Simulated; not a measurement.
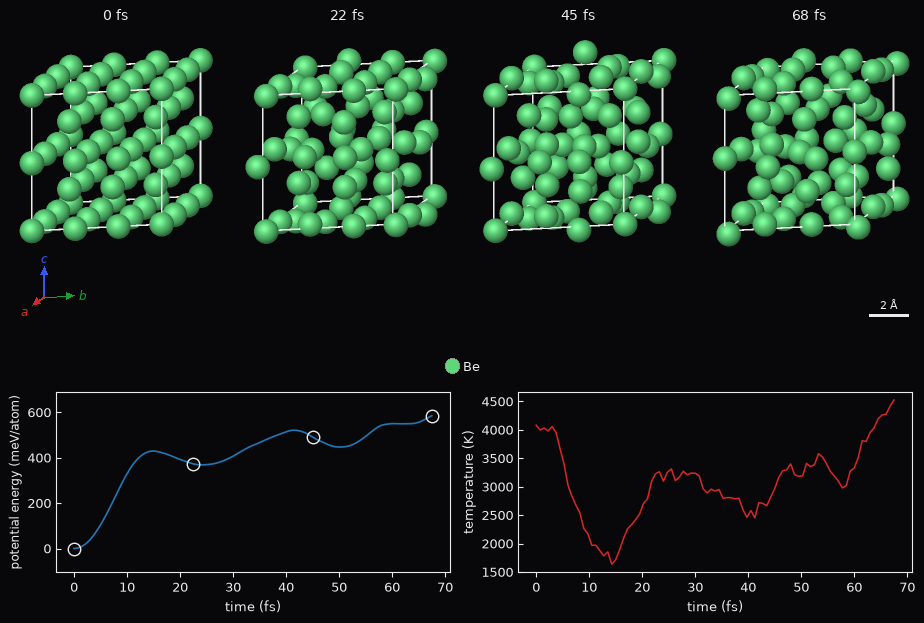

Molecular dynamics of a 36-atom cell of Be, 68 fs long. The cell was cut from the hcp crystal. Frames and the history of the run. The picture is a spheres-only view of the simulation cell, seen slightly off an axis.

Computed with an electronic-structure code, DFT PBE, scalar-relativistic, plane waves, PAW. Settings: plane-wave cutoff 420 eV; k-point mesh 2 × 2 × 2; Fermi-Dirac smearing 0.36 eV; low-accuracy preset; Langevin thermostat (NVT); set temperature 4200 K; time step 0.75 fs; friction 0.02 per fs.

Input file:
```yaml
accuracy: low
crystal:
  lattice:
    - [6.87, 0.0, 0.0]
    - [-3.435, 5.949595, 0.0]
    - [0.0, 0.0, 7.17686]
  atoms:
    - { symbol: Be, position: [0.0, 0.0, 0.0] }
    - { symbol: Be, position: [0.1111111, 0.2222222, 0.25] }
    - { symbol: Be, position: [0.0, 0.0, 0.5] }
    - { symbol: Be, position: [0.1111111, 0.2222222, 0.75] }
    - { symbol: Be, position: [0.0, 0.3333333, 0.0] }
    - { symbol: Be, position: [0.1111111, 0.5555556, 0.25] }
    - { symbol: Be, position: [0.0, 0.3333333, 0.5] }
    - { symbol: Be, position: [0.1111111, 0.5555556, 0.75] }
    - { symbol: Be, position: [0.0, 0.6666667, 0.0] }
    - { symbol: Be, position: [0.1111111, 0.8888889, 0.25] }
    - { symbol: Be, position: [0.0, 0.6666667, 0.5] }
    - { symbol: Be, position: [0.1111111, 0.8888889, 0.75] }
    - { symbol: Be, position: [0.3333333, 0.0, 0.0] }
    - { symbol: Be, position: [0.4444444, 0.2222222, 0.25] }
    - { symbol: Be, position: [0.3333333, 0.0, 0.5] }
    - { symbol: Be, position: [0.4444444, 0.2222222, 0.75] }
    - { symbol: Be, position: [0.3333333, 0.3333333, 0.0] }
    - { symbol: Be, position: [0.4444444, 0.5555556, 0.25] }
    - { symbol: Be, position: [0.3333333, 0.3333333, 0.5] }
    - { symbol: Be, position: [0.4444444, 0.5555556, 0.75] }
    - { symbol: Be, position: [0.3333333, 0.6666667, 0.0] }
    - { symbol: Be, position: [0.4444444, 0.8888889, 0.25] }
    - { symbol: Be, position: [0.3333333, 0.6666667, 0.5] }
    - { symbol: Be, position: [0.4444444, 0.8888889, 0.75] }
    - { symbol: Be, position: [0.6666667, 0.0, 0.0] }
    - { symbol: Be, position: [0.7777778, 0.2222222, 0.25] }
    - { symbol: Be, position: [0.6666667, 0.0, 0.5] }
    - { symbol: Be, position: [0.7777778, 0.2222222, 0.75] }
    - { symbol: Be, position: [0.6666667, 0.3333333, 0.0] }
    - { symbol: Be, position: [0.7777778, 0.5555556, 0.25] }
    - { symbol: Be, position: [0.6666667, 0.3333333, 0.5] }
    - { symbol: Be, position: [0.7777778, 0.5555556, 0.75] }
    - { symbol: Be, position: [0.6666667, 0.6666667, 0.0] }
    - { symbol: Be, position: [0.7777778, 0.8888889, 0.25] }
    - { symbol: Be, position: [0.6666667, 0.6666667, 0.5] }
    - { symbol: Be, position: [0.7777778, 0.8888889, 0.75] }
basis:
  ecutwfc: 420.0
kpoints:
  mp_grid: { grid: [2, 2, 2] }
hamiltonian:
  xc: pbe
scf:
  occupations: { method: fermi_dirac, width: 0.36 }
  lower_state_search: "off"
md:
  timestep: 0.75
  n_steps: 90
  ensemble: nvt_langevin
  temperature: 4200.0
  initial_velocities: maxwell_boltzmann
  seed: 402180
  friction: 0.02
```

Run as
```bash
dft run input.yaml --threads 1 --pin off --max-ram 3072MiB --backend cpu --events-out ev --progress --plain --runs-dir out
```

> What do the frames and curves show?

Root-mean-square distances from the starting positions over the second half, with the common drift of all atoms taken out: Be 0.50 Å. The run lasts only 68 fs, too short to tell vibration from diffusion. Over the second half the temperature averages 3265 K (spread ±526 K). The potential energy still changes at the end, so equilibrium isn't shown. The potential energy in the second half lies on average 506 meV per atom above the first frame.

Limits of the set-up: the k-point mesh may be coarse for a cell with partly filled bands; the program's low-accuracy preset was used.

The PBE dynamics run behind this (36 atoms in its input) took 7.8 min of wall time on one thread of AMD EPYC 7R13 (Zen 3). The host was shared, so the time is rough. The program was a development build.
